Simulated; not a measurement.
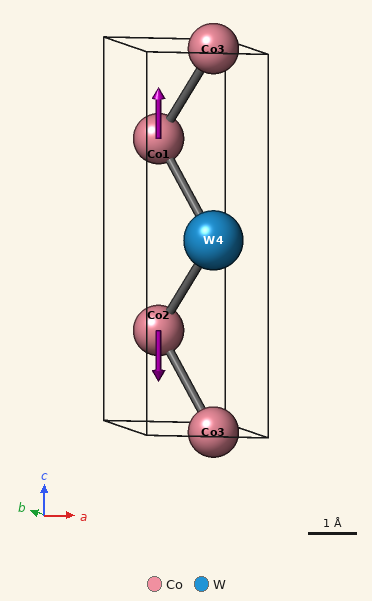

This is a relaxation of a crystal of Co3W (a generated structure, set up in P-6m2) (coarse preliminary run). The starting structure is drawn; purple arrows show the displacements (the part carried along by the change of the cell is left out), magnified 10 times.

Style: ball-and-stick. Shown: the cell of the calculation, slightly off an axis.

Method: DFT PBE, scalar-relativistic, plane waves, PAW. Set-up: plane-wave cutoff 420 eV; k-point mesh 6 × 6 × 2; occupations gaussian; smearing width 0.1 eV; collinear spin; cell and atoms relaxed; force threshold 0.04 eV/Å; at most 70 steps.

> Describe the change and its energy.

The largest moves relative to the cell, 0.11 Å, are those of Co1 and Co2. Co1 goes along +c. W stays in place. The drawn cell changes as follows: a = b 2.617 → 2.635 Å (+0.7 %), c 8.216 → 8.243 Å (+0.3 %); the volume changes by +1.7 %. Among the contacts that change: Co1–W4 2.550 → 2.651 Å, Co1–Co3 2.550 → 2.473 Å, Co1–Co1 2.617 → 2.635 Å, W4–W4 2.617 → 2.635 Å. The space group stays P-6m2 (No. 187). Over 4 accepted moves (5 points after the start) the energy falls by 0.129 eV per cell of the calculation. The largest force component goes from 1 to 0.00081 eV/Å. The pressure goes from 5.02 to −0.09 GPa. At 1 point the geometry stayed and the basis and grid were re-selected for the new cell (energy shift of 0.8 meV per cell of the calculation at most each time). The program noted that the starting moments weren't kept. Cost: 26 s on 4 threads of Intel(R) Xeon(R) Processor @ 2.70GHz, with other jobs on the host, peak memory 0.43 GiB.

Limits of the set-up: the k-point mesh may be coarse for a cell with partly filled bands.
